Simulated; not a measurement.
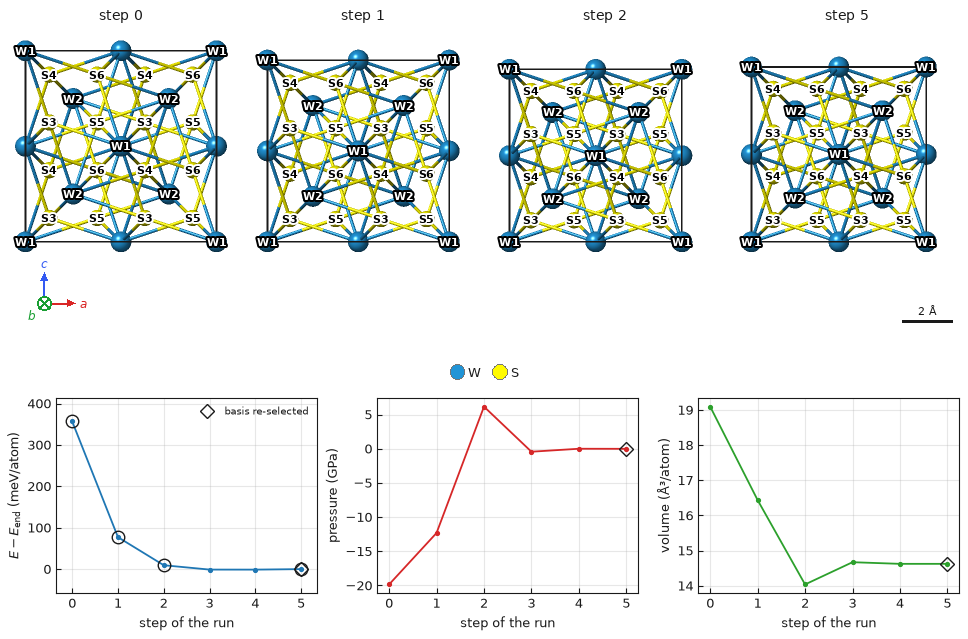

Frames of a relaxation of solid WS2 (built on the cubic Laves (C15)_227 type) (coarse preliminary run), marked on the history of the run. The picture is a ball-and-stick view of the conventional cell (4 times the calculation's cell), seen along the b axis. Lengths and directions refer to the drawn axes.

Case: cubic Laves (C15) type (Fd-3m, No. 227).

Method: DFT r2SCAN, scalar-relativistic, plane waves, PAW.

The input:
```yaml
crystal:
  lattice:
    - [0.0, 3.8549301499, 3.8549301499]
    - [3.8549301499, 0.0, 3.8549301499]
    - [3.8549301499, 3.8549301499, 0.0]
  atoms:
    - { symbol: W, position: [0.0, 0.0, 0.0] }
    - { symbol: W, position: [0.25, 0.25, 0.25] }
    - { symbol: S, position: [0.625, 0.625, 0.625] }
    - { symbol: S, position: [0.125, 0.625, 0.625] }
    - { symbol: S, position: [0.625, 0.625, 0.125] }
    - { symbol: S, position: [0.625, 0.125, 0.625] }
basis:
  ecutwfc: 500
kpoints:
  mp_grid: { grid: [4, 4, 4] }
hamiltonian:
  xc: r2scan
scf:
  occupations: { method: gaussian, width: 0.1 }
  lower_state_search: "off"
output:
  forces: true
  stress: true
  eigenvalues: true
relax:
  adjacent_minimum: "off"
  f_tol: 0.04
  max_steps: 70
  cell: { stress_tol: 0.4 }
```

Run as
```bash
dft run input.yaml --threads 1 --pin off --max-ram 2560MiB --backend cpu --events-out ev --progress --plain --runs-dir out
```

### Describe the path.

No atom moves by more than 0.005 Å relative to the cell. The volume changes by −23.4 %, with a = b = c 7.710 → 7.054 Å (−8.5 %). Near-neighbour distances that change, for instance: W1–W2 3.338 → 3.054 Å, W1–S3 3.196 → 2.924 Å. The space group stays Fd-3m (No. 227). After 4 accepted moves (5 points after the start) the energy has fallen by 357 meV per atom. All forces vanish by symmetry, so only the cell relaxes. Pressure: −19.85 GPa at the start and −0.02 GPa at the end. At 1 point the geometry stayed and the basis and grid were re-selected for the new cell (energy shift of 1.2 meV per atom at most each time). Cost: 18 s on 1 thread of Intel(R) Xeon(R) 6975P-C (Granite Rapids), with other jobs on the host, peak memory 0.69 GiB. Energy changes below include the shifts from bases selected anew. From step 0 to 1: volume −13.9 %, energy −279 meV per atom. From step 1 to 2: volume −14.6 %, energy −67.7 meV per atom. From step 2 to 5: volume +4.2 %, energy −9.4 meV per atom.

```csv
step,"E − E(0), meV/atom","pressure, GPa","volume, Å³/atom",note
0,0.00,-19.85,19.095,
1,-279.50,-12.32,16.437,
2,-347.25,6.15,14.037,
3,-357.78,-0.44,14.670,
4,-357.86,-0.01,14.623,
5,-356.63,-0.02,14.623,"same geometry, new basis"
```
